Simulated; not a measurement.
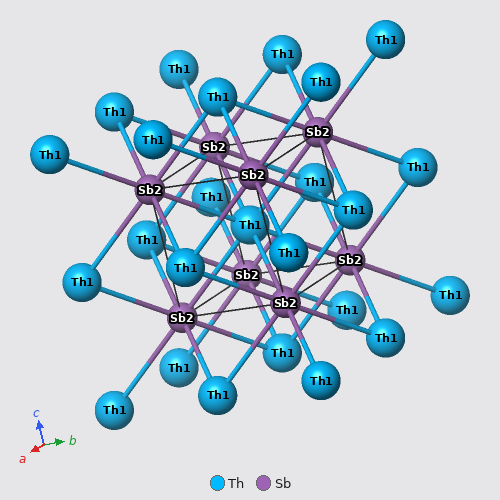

The system is ThSb (Fm-3m, No. 225; 2 atoms in the cell); the picture shows the reference structure. The energy is mapped over two homogeneous strains (x, y and z along the cube axes). The first coordinate is: strain +e along x and -e along y; the second: strain +e along z and -e/2 along x and y. Nothing is relaxed (symmetry fixes all fractional coordinates). Grid: 9 × 9 points; 45 points were computed and 36 follow by symmetry. Points are written as (first, second). Energies are in meV/atom, from the lowest grid point. Level of theory: DFT PBEsol, scalar-relativistic, plane waves, PAW. Settings: cutoff 420 eV, k-mesh 12×12×12, gaussian smearing 0.15 eV, no spin polarisation.

Its coordinates:

```yaml
crystal:
  lattice:
    - [0.00000, 3.14710, 3.14710]
    - [3.14710, 0.00000, 3.14710]
    - [3.14710, 3.14710, 0.00000]
  atoms:
    - { symbol: Th, position: [0.50000, 0.50000, 0.50000] }
    - { symbol: Sb, position: [0.00000, 0.00000, 0.00000] }
```

The input of one point:

```yaml
crystal:
  lattice:
    - [0.0, 3.1471025836, 3.1471025836]
    - [3.1471025836, 0.0, 3.1471025836]
    - [3.1471025836, 3.1471025836, 0.0]
  atoms:
    - { symbol: Th, position: [0.5, 0.5, 0.5] }
    - { symbol: Sb, position: [0.0, 0.0, 0.0] }
basis:
  ecutwfc: 420
kpoints:
  mp_grid: { grid: [12, 12, 12] }
hamiltonian:
  xc: pbesol
scf:
  occupations: { method: gaussian, width: 0.15 }
output:
  forces: true
  stress: true
  eigenvalues: true
```

Range: strain +e along x and -e along y from −15.00 to 15.00 %; strain +e along z and -e/2 along x and y from −4 to 4 %.

Predict the map.

Answer. The lowest grid point is at (0.00 %, 0 %). No other kind of well shows on this grid. The highest grid point, (−15.00 %, 4 %), lies 1501 meV/atom above the lowest.

| second ↓, first → | −15.00 | −11.25 | −7.50 | −3.75 | 0.00 | 3.75 | 7.50 | 11.25 | 15.00 |
| --- | --- | --- | --- | --- | --- | --- | --- | --- | --- |
| 4 | 1501 | 806 | 361 | 121 | 45 | 121 | 361 | 806 | 1501 |
| 3 | 1401 | 742 | 323 | 97 | 26 | 97 | 323 | 742 | 1401 |
| 2 | 1309 | 685 | 290 | 78 | 12 | 78 | 290 | 685 | 1309 |
| 1 | 1225 | 635 | 264 | 65 | 3 | 65 | 264 | 635 | 1225 |
| 0 | 1150 | 592 | 244 | 58 | 0 | 58 | 244 | 592 | 1150 |
| −1 | 1083 | 558 | 232 | 57 | 3 | 57 | 232 | 558 | 1083 |
| −2 | 1026 | 532 | 226 | 63 | 13 | 63 | 226 | 532 | 1026 |
| −3 | 979 | 514 | 229 | 77 | 30 | 77 | 229 | 514 | 979 |
| −4 | 943 | 506 | 240 | 98 | 54 | 98 | 240 | 506 | 943 |

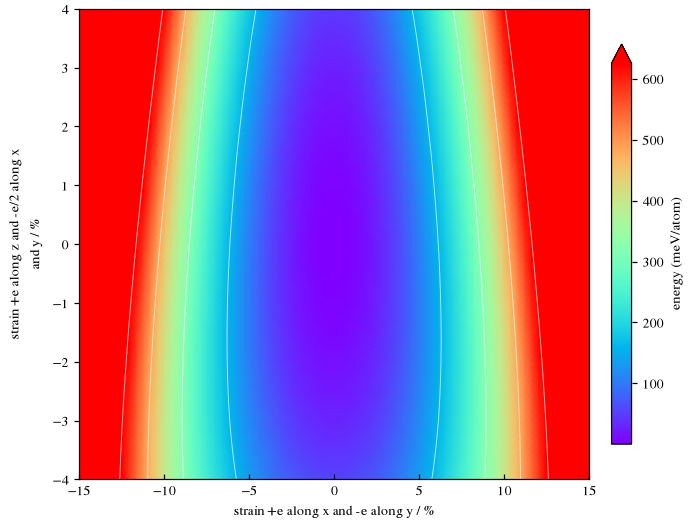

The picture shows a smooth colour map with a few white contour lines, one colour for all values above the top of the scale. Between grid points the surface is interpolated.

Each point was launched as `dft run input.yaml --threads 2 --pin off --max-ram 5120MiB --backend cpu --events-out ev --progress --plain --runs-dir out`. Time for the 45 points that were run: 6 min on 2 threads of Arm Neoverse V1 (shared host).
